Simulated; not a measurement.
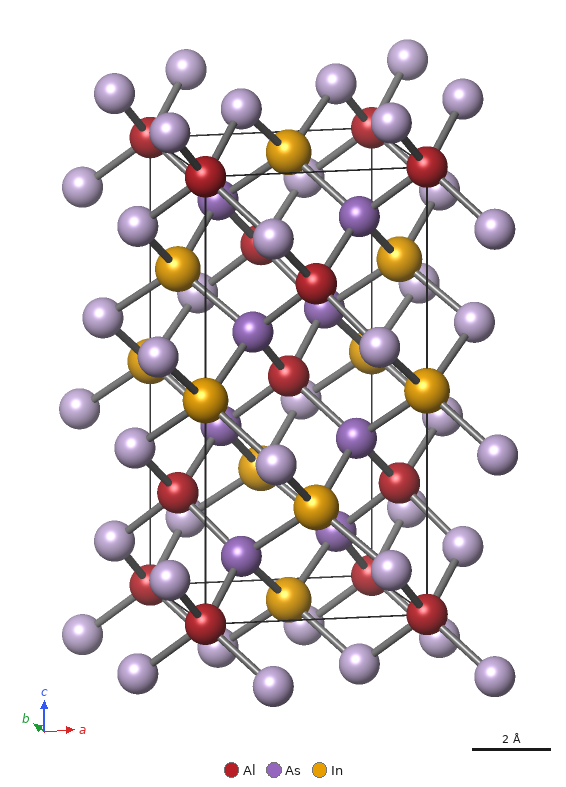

Drawn in the ball-and-stick manner and seen slightly off an axis. The edges of the conventional unit cell are marked. The first bonded neighbours in the surrounding cells are also shown, in fainter colours.

AlInAs$_{2}$, chalcopyrite, space group I-42d (No. 122), a = 5.891 Å, b = 5.891 Å, c = 11.731 Å, α = 90.00°, β = 90.00°, γ = 90.00°. It goes back to a structure type filled with these elements by a generator (whether the compound takes this form wasn't checked). Earlier steps of the study may have refined or changed the cell and positions. The program was used for an electronic-structure calculation on it.

This one geometry was computed with an electronic-structure code (DFT, plane waves, PAW) at five levels of theory: r2SCAN, PBE with spin-orbit coupling, PBE0, PBE and HSE06. It was relaxed beforehand with r2SCAN.

> Which level gives the highest pressure at this volume, and what does that say about its equilibrium volume?

Highest: PBE with spin-orbit coupling (1.9 GPa) and PBE (2.0 GPa), which points to the largest equilibrium volume. Lowest, with the smallest volume: r2SCAN (0.0 GPa), PBE0 (-0.1 GPa) and HSE06 (0.0 GPa). Levels within 0.5 GPa of each other can't be told apart.

> How does the band gap change with the level of theory?

PBE with spin-orbit coupling: a gap of 0.69 eV, direct; PBE: a gap of 0.78 eV, direct; r2SCAN: a gap of 1.30 eV, direct; HSE06: a gap of 1.57 eV, direct; PBE0: a gap of 2.16 eV, direct.

> Collect the results in a table.

| level | cutoff (eV) | k-mesh of the run's cell | gap (eV) | pressure (GPa) |
| --- | --- | --- | --- | --- |
| r2SCAN | 500 | 6×6×6 | 1.30 | 0.0 |
| PBE with spin-orbit coupling | 420 | 6×6×6 | 0.69 | 1.9 |
| PBE0 | 420 | 4×4×4 | 2.16 | -0.1 |
| PBE | 420 | 6×6×6 | 0.78 | 2.0 |
| HSE06 | 420 | 4×4×4 | 1.57 | 0.0 |

Gaps are taken on the k-mesh, the band path or extra points of each run.

Run times: 5 timed runs behind this (inputs of 8 atoms) needed 27 s to 2.1 min of wall time each (median 29 s), on 2 threads of AMD EPYC 7R13 (Zen 3), plus one NVIDIA H100 GPU for 3 of the runs. For example: r2SCAN single point, 27 s on 2 threads; PBE band structure, 29 s on 2 threads; PBE0 single point, 2 min on one NVIDIA H100 GPU, with 2 threads; HSE06 single point, 2.1 min on one NVIDIA H100 GPU, with 2 threads. Each time covers all that its run computed. The hosts were shared, and the program was a development build.
